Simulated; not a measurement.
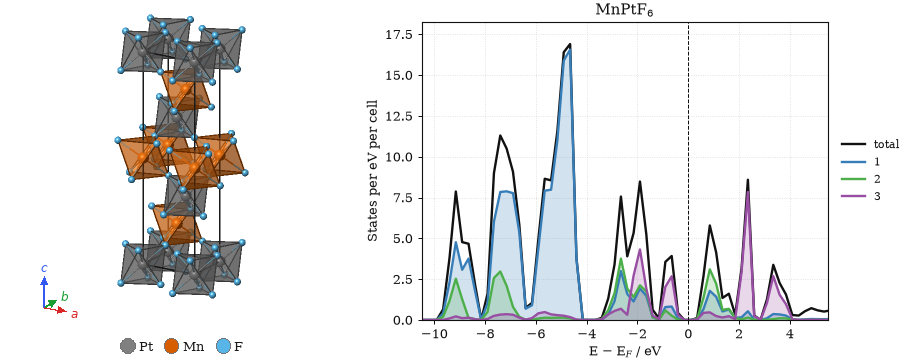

Density of states, beside the structure. Energies are counted from the Fermi level. The partial curves are projected on Löwdin-orthogonalised atomic shells.

The material is MnPtF6, space group R-3, 8 atoms in the cell, a structure borrowed from another compound.

DFT with PBE, PAW plane waves, spin-orbit coupling, 4×5×4 k mesh, 420 eV cutoff, Fermi-Dirac smearing of 0.023 eV.

The numbered curves are projections. Which is which? The candidates: F 2p, Mn 3d, Pt 5d.

1 is F 2p; 2 is Pt 5d; 3 is Mn 3d.

Metal or insulator, going by the density of states?

There is a gap; over the k points computed it is 1.01 eV.

The run is magnetic, with a net spin moment of 5.0 μB a cell, so time reversal doesn't pair the spinor levels. The structure was built from a prototype or by substitution, so it need not be a known phase. The atoms aren't at rest in this cell (largest force 1.1 eV/Å), so the relaxed material can differ. The cell is at 11 GPa in this functional.

The run behind this (8 atoms in its input) took 48 s of wall time on 4 threads (processor not recorded). The program was a development build.
